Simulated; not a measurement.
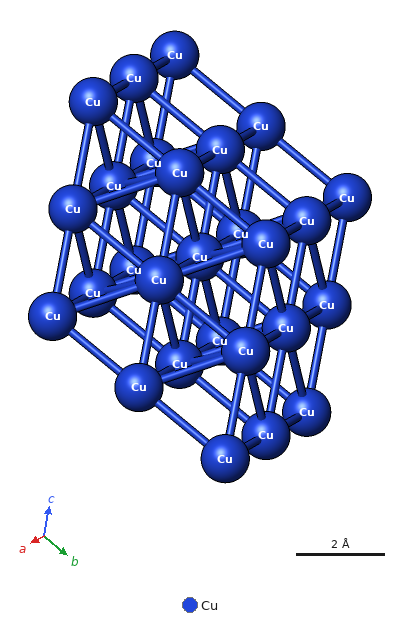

The starting structure (ball-and-stick view of the cell of the calculation, repeated 2 × 2 × 2, seen slightly off an axis). Near neighbours in the crystal (not all of them lie inside the picture): Cu has 12 Cu at 2.59 Å.

Run report: Cu, geometry relaxation

The run: geometry relaxation of Cu (1 atom in the cell). Method and program: DFT PBE, scalar-relativistic, plane waves, PAW, no spin polarisation.

The structure was made by a generator, so it may or may not be a known phase.

Input file
```yaml
crystal:
  lattice:
    - [-1.2955795886, 1.2955795886, 1.8334382481]
    - [1.2955795886, -1.2955795886, 1.8334382481]
    - [1.2955795886, 1.2955795886, -1.8334382481]
  atoms:
    - { symbol: Cu, position: [0.0, 0.0, 0.0] }
basis:
  ecutwfc: 420
kpoints:
  mp_grid: { grid: [30, 30, 30] }
hamiltonian:
  xc: pbe
scf:
  occupations: { method: gaussian, width: 0.1 }
output:
  forces: true
  stress: true
  eigenvalues: true
  write_density: true
  write_potential: true
  elf: true
  volumetric_format: npy
relax:
  adjacent_minimum: "off"
  f_tol: 0.01
  max_steps: 30
  cell: { stress_tol: 0.1, fix: [volume] }
```

Machine: 1 thread of Arm Neoverse V2, 24 GiB of memory available, shared host.

Launch command:
```bash
dft run input.yaml --threads 1 --pin off --max-ram 2560MiB --backend cpu --events-out ev --progress --plain --runs-dir out
```

Log
```
Engine: dft, aarch64-unknown-linux-gnu
Pseudopotentials: kind: paw
Pseudopotential: Cu, paw, valence charge 19, recommended cutoff 420 eV (normal), Cu.paw
Functional definition: PBE
  parameter kappa = 0.804
  parameter beta = 0.06672455060314922
  exchange = pbe_x(kappa = kappa, mu = beta*pi^2/3)
  correlation = pbe_c(beta = beta)
Crystal: 1 atoms, lattice volume = 12.310 Å³
Basis set: ecut = 420 eV, 259 PW (Γ), exchange–correlation on 36×36×36 points (8 copies of the dense FFT grid, shifted against one another)
Bands: 14, of which v1, the nominal top of the filled ones, is band 10 counted from 1 (9 counted from 0)
Symmetry: 16 space group operations
Space group: I4/mmm (ITA 139), of the structure as read, at distance tolerance 2.3e-5 Å
k-points: 1992 of 27000
Non-local potential: Cu, projectors of the file, l = 0: 3, l = 1: 2, l = 2: 3, l = 3: 1
PAW form: soft (Blöchl's): semilocal exchange-correlation on the pseudo side does not see the compensation charge
PAW one-centre angular grid: Cu, 590 points (default); XC on 64 Gauss nodes
Initial density: superposition of atomic densities (neutral atoms: chi_scale 0, normalization atom), corrected by the library's trained network
Initial wavefunctions: pseudopotential atomic-orbital guess
Functional: x = pbe(κ = 0.804, μ = 0.2195149727645171), c = pbe(β = 0.06672455060314922)
SCF iter   1: F=—  HF=-6625.170839 eV  |F-HF|=—  |Δ(HF+E_count)|=         —  Δρ=6.63e-4  dr2=9.97e-6  ethr=1.77e-3  ⟨swp⟩=5.2  Hψ=138438  notcnv=0
preconditioner: auto → none  [metal: Δε(μ)=0.041 eV  Ē_g=16.558 eV  σ=0.100 eV  W_gap=0.22  n_scr=0 (ndim 8)  ℏωp=35.1 eV  f_vac=0.000  D(μ)=0.25/eV (n_scr^D=0)]
SCF iter   2: F=—  HF=-6625.170959 eV  |F-HF|=—  |Δ(HF+E_count)|=   1.20e-4  Δρ=3.66e-4  dr2=4.11e-6  ethr=5.25e-8  ⟨swp⟩=3.0  Hψ=73287  notcnv=0
SCF iter   3: F=—  HF=-6625.170969 eV  |F-HF|=—  |Δ(HF+E_count)|=   1.04e-5  Δρ=1.56e-4  dr2=5.68e-7  ethr=2.16e-8  ⟨swp⟩=2.0  Hψ=37371  notcnv=0
iter 4 did not close the SCF: its close was put off for the readings that it lacked (scf_convergence_deferred on its scf_iter line)
SCF iter   4: F=-6625.170972 eV  HF=-6625.170972 eV  |F-HF|=1.60e-8  |Δ(HF+E_count)|=   2.67e-6  Δρ=1.34e-5  dr2=4.58e-9  ethr=2.99e-9  ⟨swp⟩=2.0  Hψ=36288  notcnv=0
iter 5 did not close the SCF: its close was put off for the readings that it lacked (scf_convergence_deferred on its scf_iter line)
SCF iter   5: F=-6625.170972 eV  HF=-6625.170972 eV  |F-HF|=7.25e-10  |Δ(HF+E_count)|=   1.83e-8  Δρ=1.66e-6  dr2=5.77e-11  ethr=2.41e-11  ⟨swp⟩=2.0  Hψ=37869  notcnv=0
SCF iter   6: F=-6625.170972 eV  HF=-6625.170972 eV  |F-HF|=1.82e-12  |Δ(HF+E_count)|=  2.18e-11  Δρ=7.29e-8  dr2=3.37e-13  ethr=1.00e-12  ⟨swp⟩=4.9  Hψ=142426  notcnv=0
SCF 1 converged in 6 iterations: F = -6625.170972 eV  dr2 = 3.37e-13
  greatest PAW one-centre occupation: 1.000 electrons in one spin orbital (limit 2), on the Cu atom at site 0 (counted from 0), in its partial waves of l = 0
relax step   1: F+E_penalty+E_count = -6625.17097186 eV  Δ(F+E_penalty+E_count) = +0.000e0 eV  max|allowed force component| = 0.000e0 eV/Å  Δτ_max = 0.0000 Å  P = -3.873 GPa  Ω = 12.310 Å³  fix = [volume]  reactions: volume -3.873 GPa  (6 SCF iters, accepted)
Initial density: handed on by an earlier stage of this run
Initial wavefunctions: pseudopotential atomic-orbital guess (no wavefunctions were taken with the density)
iter 1 solved again at ethr=1.69e-10 eV; its pass at ethr=3.10e-3 eV (dr2=3.22e-8 eV) is discarded
SCF iter   1: F=—  HF=-6625.170972 eV  |F-HF|=—  |Δ(HF+E_count)|=         —  Δρ=3.34e-7  dr2=6.18e-12  ethr=1.69e-10  ⟨swp⟩=4.1  Hψ=242396  notcnv=0
preconditioner: auto → none  [metal: Δε(μ)=0.041 eV  Ē_g=16.559 eV  σ=0.100 eV  W_gap=0.22  n_scr=0 (ndim 8)  ℏωp=35.1 eV  f_vac=0.000  D(μ)=0.25/eV (n_scr^D=0)]
iter 2 did not close the SCF: its close was put off for the readings that it lacked (scf_convergence_deferred on its scf_iter line)
SCF iter   2: F=-6625.170972 eV  HF=-6625.170972 eV  |F-HF|=5.46e-12  |Δ(HF+E_count)|=   5.94e-7  Δρ=2.75e-7  dr2=5.90e-12  ethr=1.00e-12  ⟨swp⟩=2.1  Hψ=37140  notcnv=0
iter 3 did not close the SCF: its close was put off for the readings that it lacked (scf_convergence_deferred on its scf_iter line)
SCF iter   3: F=-6625.170972 eV  HF=-6625.170972 eV  |F-HF|=1.82e-12  |Δ(HF+E_count)|=    0.00e0  Δρ=9.26e-8  dr2=7.73e-13  ethr=1.00e-12  ⟨swp⟩=1.0  Hψ=27888  notcnv=0
iter 4 did not close the SCF: its close was put off for the readings that it lacked (scf_convergence_deferred on its scf_iter line)
SCF iter   4: F=-6625.170972 eV  HF=-6625.170972 eV  |F-HF|=9.09e-13  |Δ(HF+E_count)|=  9.09e-13  Δρ=1.23e-8  dr2=5.07e-15  ethr=1.00e-12  ⟨swp⟩=1.0  Hψ=27888  notcnv=0
iter 5 did not close the SCF: its close was put off for the readings that it lacked (scf_convergence_deferred on its scf_iter line)
SCF iter   5: F=-6625.170972 eV  HF=-6625.170972 eV  |F-HF|=1.82e-12  |Δ(HF+E_count)|=  9.09e-13  Δρ=8.22e-9  dr2=4.74e-15  ethr=1.00e-12  ⟨swp⟩=1.0  Hψ=27888  notcnv=0
SCF iter   6: F=-6625.170972 eV  HF=-6625.170972 eV  |F-HF|=1.82e-12  |Δ(HF+E_count)|=    0.00e0  Δρ=1.14e-9  dr2=9.11e-17  ethr=1.00e-12  ⟨swp⟩=2.1  Hψ=81033  notcnv=0
SCF 2 converged in 6 iterations: F = -6625.170972 eV  dr2 = 9.11e-17
relax step   2: F+E_penalty+E_count = -6625.17097186 eV  Δ(F+E_penalty+E_count) = +0.000e0 eV  max|allowed force component| = 0.000e0 eV/Å  Δτ_max = 0.0000 Å  P = -3.873 GPa  Ω = 12.310 Å³  fix = [volume]  reactions: volume -3.873 GPa  stress off target by 2.27e-2 GPa on what of the cell is left free  SCF on the basis re-selected at this cell (its energy is not comparable with the rows above)  (6 SCF iters)
```

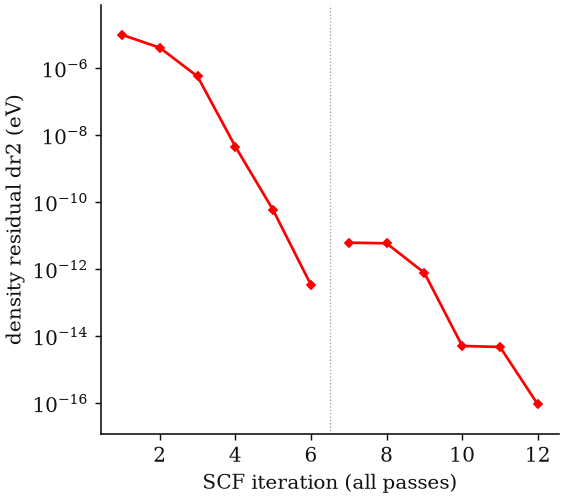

Convergence of the self-consistent field: density residual dr2 against the SCF iteration. The dotted lines part the SCF passes of the relaxation: geometry steps, rejected trials and re-solves on a re-selected basis. The passes take 6 and 6 iterations.

```
basis re-selected at this cell: Δ(F+E_penalty+E_count) = +0.000e0 eV, ΔP = +0.000 GPa vs the last step (what re-selecting the basis moved, of the pressure what is left beyond the Pulay correction that the steps carried, after the strain that the cell walked since its last selection, with what the two solves' SCF thresholds leave and, on support functions, any second-order correction that the steps lacked; it is no measure of the basis error at this ecutwfc). This SCF's stress stands 2.27e-2 GPa from its target on what of the cell is left free (relax.cell.stress_tol is 1.00e-1 GPa) and its largest allowed force component is 0.00e0 eV/Å (relax.f_tol is 1.00e-2 eV/Å): within both
SCF converged after 6 iterations
Free energy (F): -6625.170972 eV
Harris-Foulkes:  -6625.170972 eV  (|F-HF|=1.82e-12)
Internal energy: -6625.169719 eV  (E = F + TS)
E sigma→0 (E₀):  -6625.170345 eV
Entropy (-TS):   -0.001253 eV (-1.253 meV/atom)
Fermi energy:    15.918912 eV
--- Per-component energies (eV) ---
  E_band       = -373.864105
  E_kinetic    = 299.436366
  E_local      = -4126.381251  (includes V_loc(G=0)·N_el)
  E_nonlocal   = 390.271512
  E_hartree    = 1815.342258
  E_xc         = -89.224436
  E_vxc        = -115.117503  (∫ρ·V_xc dr)
  E_paw        = -1663.363756  (= ΣΔE_a)
  E_vpaw       = -452.758020  (= ΣTr[D̂ρ^β])
  E_aug_tail   = 0.000276  (compensation charges beyond the density's cutoff)
  E_ewald      = -3251.250688
  E_smearing   = -0.001253  (= −TS)
  E_closure    = -0.000000  (closes the sum)
  Σ components = -6625.170972   (vs F -6625.170972, Δ=0.00e0)
--- Forces (eV/Å), atoms counted from 1 ---
  atom   1  Cu    -0.00000000    -0.00000000     0.00000000
  max |Σ_I F_I| component: 2.71e-31 eV/Å
--- Stress (GPa, compression-positive) ---
       -3.862091      -0.000000       0.000000
       -0.000000      -3.862091       0.000000
        0.000000       0.000000      -3.896192
  P = ⅓ Tr σ = -3.8735 GPa (-38.735 kbar)
--- Band table (eV; the first three rows and the last of 1992) ---
  k-point 0: bands = ["-96.5839", "-53.9054", "-53.9054", "-53.9054", "6.7968", "13.0120", "13.0151", "13.0151", "13.7935", "13.7965", "38.1645", "40.3510", "40.3523", "40.3523"]
  k-point 1: bands = ["-96.5838", "-53.9063", "-53.9058", "-53.9057", "6.8494", "12.9998", "13.0242", "13.0272", "13.7818", "13.7999", "37.9544", "39.7386", "39.7398", "40.1377"]
  k-point 2: bands = ["-96.5833", "-53.9092", "-53.9069", "-53.9069", "7.0065", "12.9549", "13.0607", "13.0635", "13.7415", "13.8164", "37.4484", "38.6048", "38.6059", "39.5907"]
  k-point 1991: bands = ["-96.5690", "-53.9921", "-53.9404", "-53.9404", "11.2504", "11.6929", "14.3180", "14.4711", "14.4711", "17.3646", "22.7004", "28.6091", "28.6091", "33.0500"]
--- Relaxed structure (1 steps of the walk, 1 accepted, 1 SCFs on fresh bases) ---
  F+E_penalty+E_count = -6625.17097186 eV   max|allowed force component| = 0.000e0 eV/Å   (the final SCF, on the basis selected at the relaxed cell)
  cell:  # Å, volume = 12.3099 Å³
    - [-1.2955795886, 1.2955795886, 1.8334382481]
    - [1.2955795886, -1.2955795886, 1.8334382481]
    - [1.2955795886, 1.2955795886, -1.8334382481]
  atoms:
    - { symbol: Cu, position: [0.0, 0.0, 0.0] }
```

Trajectory as extended XYZ (Å, eV, eV/Å), 2 frames, from step=1 to step=2
```
1
Lattice="-1.2956 1.2956 1.8334 1.2956 -1.2956 1.8334 1.2956 1.2956 -1.8334" Properties=species:S:1:pos:R:3:forces:R:3 step=1 energy=-6625.17097 pressure_GPa=-3.87
Cu    0.0000    0.0000    0.0000    0.0000   0.0000   0.0000
1
Lattice="-1.2956 1.2956 1.8334 1.2956 -1.2956 1.8334 1.2956 1.2956 -1.8334" Properties=species:S:1:pos:R:3:forces:R:3 step=2 energy=-6625.17097 pressure_GPa=-3.87
Cu    0.0000    0.0000    0.0000    0.0000   0.0000   0.0000
```

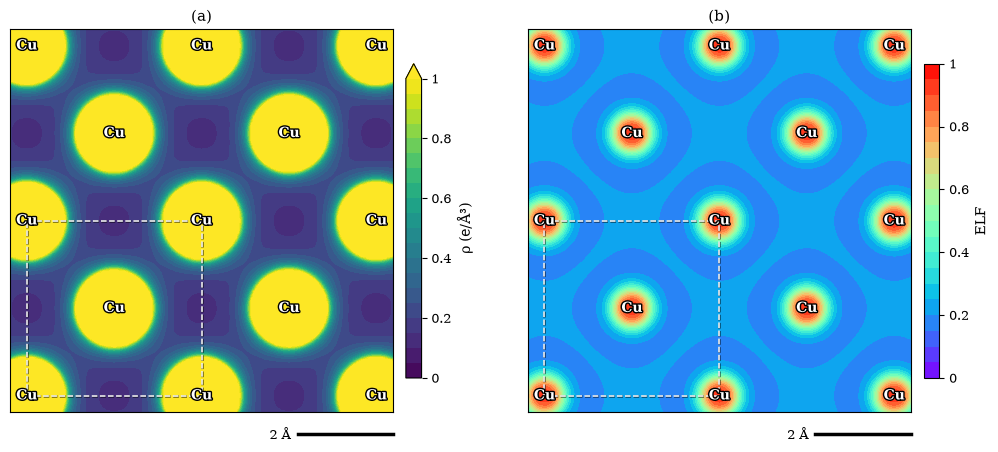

(a) valence charge density (pseudo); (b) ELF on the (010) plane of the conventional cell. Cu–Cu (2.59 Å): ρ at the midpoint is about 0.25 e/Å³; the ELF is about 0.20 at the midpoint (no localised pair between them). Away from the nuclei the density in this plane falls to 0.14 e/Å³ at its lowest. The strong features right at Cu lie inside the PAW spheres (semicore, d or f shells) and say nothing about bonding. The fields are those of the smooth PAW valence density.

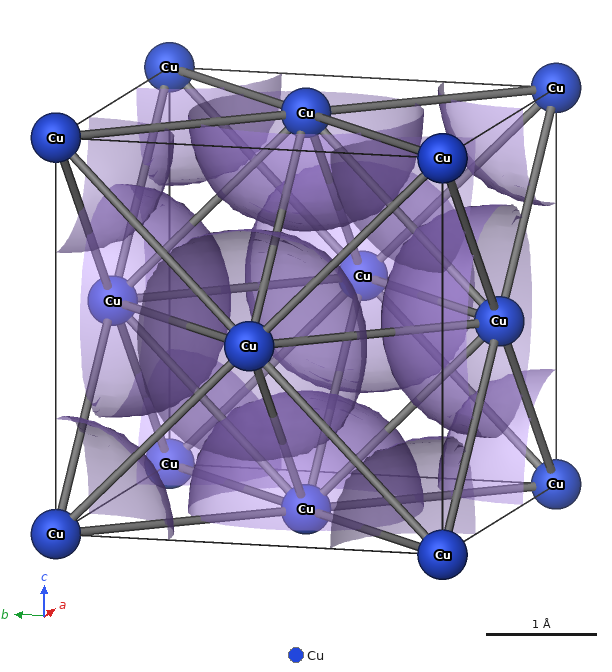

Isosurface of the valence electron density at 0.3 e/Å³ (purple), seen at an oblique angle. Sticks mark near contacts. The outline is the cell set on symmetry axes. At this value the density breaks into separate islands; it holds about 90 % of the electrons treated as valence (semicore included). It is pinched off along the Cu–Cu (2.59 Å) contacts. On the grid the lowest density along these lines, outside the cores, is 0.25 e/Å³ (Cu–Cu, 2.59 Å).

Summary

```csv
quantity,value
outcome,converged
space group (tolerance 0.01 Å),Fm-3m (225)
electrons treated,19
free energy,−6625.1710 eV
Fermi energy,15.919 eV
gap on the k-point mesh,none (metallic)
pressure,−3.87 GPa
final volume,12.31 Å³
largest force (length of the vector) at the end,under 0.001 eV/Å
final cell,"a = 2.592 Å, b = 2.592 Å, c = 2.592 Å, α = 120.02°, β = 120.02°, γ = 89.96°"
wall time,42 s
peak memory,0.65 GiB
```
